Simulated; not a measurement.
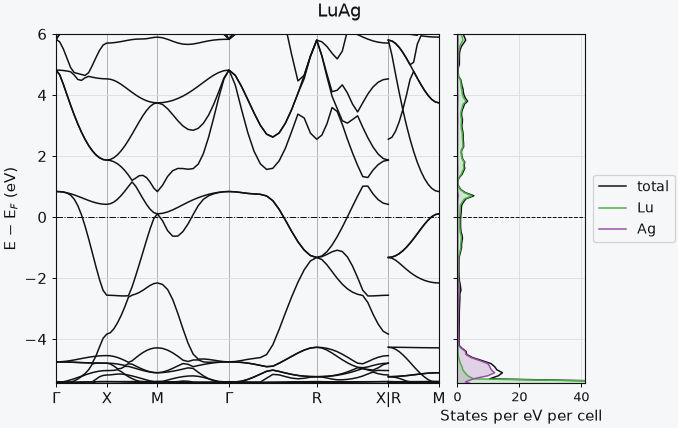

Band structure and density of states of LuAg, space group Pm-3m (No. 221), 2 atoms in the cell, CsCl type. Method: DFT PBE, scalar-relativistic, plane waves, PAW, no spin polarisation, 10×10×10 k mesh, Gaussian smearing of 0.05 eV. Energies are counted from the Fermi level. The partial curves are projected on Löwdin-orthogonalised atomic shells.

A metal: 2 bands cross the Fermi level along this path. Bands cross the Fermi level on every line of the path. At Γ the nearest levels lie 4.74 eV below and 0.84 eV above the Fermi level. The density of states at the Fermi level is about 1.1 per eV and cell (mean within 0.25 eV), or 0.55 per atom.

The structure was built from a prototype or by substitution, so it need not be a known phase. Spin-orbit coupling is left out, which matters for Lu.

The PBE single point behind this (2 atoms in its input) took 13 s of wall time on 2 threads of Arm Neoverse V1, with a peak memory of 0.4 GiB. The host was shared, and the program was a development build.
